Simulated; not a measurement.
System: Pd, space group P6/mmm (No. 191).

Structure:
```xyz
3
Lattice="4.4257 0.0000 0.0000 -2.2128 3.8327 0.0000 0.0000 0.0000 2.6337" Properties=species:S:1:pos:R:3 pbc="T T T"
Pd    0.0000    0.0000    0.0000
Pd    0.0000    2.5552    1.3169
Pd    2.2128    1.2776    1.3169
```

Input of one of the runs behind the figure:
```
crystal:
  lattice:
    - [4.3658517543, 0.0, 0.0]
    - [-2.1829258772, 3.7809385283, 0.0]
    - [0.0, 0.0, 2.5981407509]
  atoms:
    - { symbol: Pd, position: [0.0, 0.0, 0.0] }
    - { symbol: Pd, position: [0.3333333333, 0.6666666667, 0.5] }
    - { symbol: Pd, position: [0.6666666667, 0.3333333333, 0.5] }
hamiltonian:
  xc: pbesol
  pseudopotentials:
    kind: paw
    paw:
      Pd: "pseudopotentials/Pd.paw"
basis:
  ecutwfc: 420
  fft_grid_basis: typed
kpoints:
  mp_grid: { grid: [9, 9, 13], shift: [0, 0, 0] }
magnetization:
  spin_polarized: false
scf:
  occupations: { method: fermi_dirac, width: 0.1 }
  lower_state_search: "off"
output:
  stress: true
  write_density: true
  write_potential: true
  elf: true
  volumetric_format: npy
```

Computed with an electronic-structure code: plane-wave DFT, scalar-relativistic PAW made under PBE with cores redone for the functional, no dispersion; the given relaxed cell is scaled uniformly, energy at zero smearing counts from the unscaled cell, pressure at the given Fermi-Dirac smearing is positive in compression. Level: PBEsol, no spin polarisation.

wave cutoff 420 eV; smearing width 0.1 eV; k mesh 9×9×13.

V(given) is 14.89 Å³/atom.

What does the calculation give for the energy change per atom and pressure against V/V(given)? The V/V(given) takes the values 0.88, 0.92, 0.96, 1.00, 1.04, 1.08, 1.12.

A third-order Birch–Murnaghan fit gives V0 = 14.88 Å³/atom, B0 = 193 GPa and B′ = 5.4. The energy change per atom is 168 meV at V/V(given) 0.88 and 103 meV at 1.12; the lowest computed point is at V/V(given) 1.00 (0 meV), and no other minimum shows. The pressure falls from 34.94 GPa at V/V(given) 0.88 to −15.88 GPa at 1.12, and changes sign near 1.00.

```tsv
V/V(given)	energy change per atom (meV)	pressure (GPa)
0.88	168	34.94
0.92	68	20.31
0.96	15	8.96
1.00	0	0.16
1.04	14	-6.64
1.08	50	-11.88
1.12	103	-15.88
```

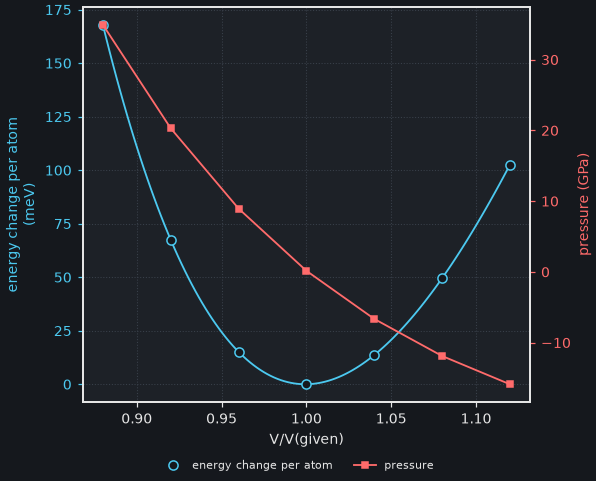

Timing: 7 timed runs behind this (PBEsol equation of state; inputs of 3 atoms) took 2.4 to 4.4 s of wall time each (median 2.9 s), on 2 threads (processor not recorded). The program was a development build.
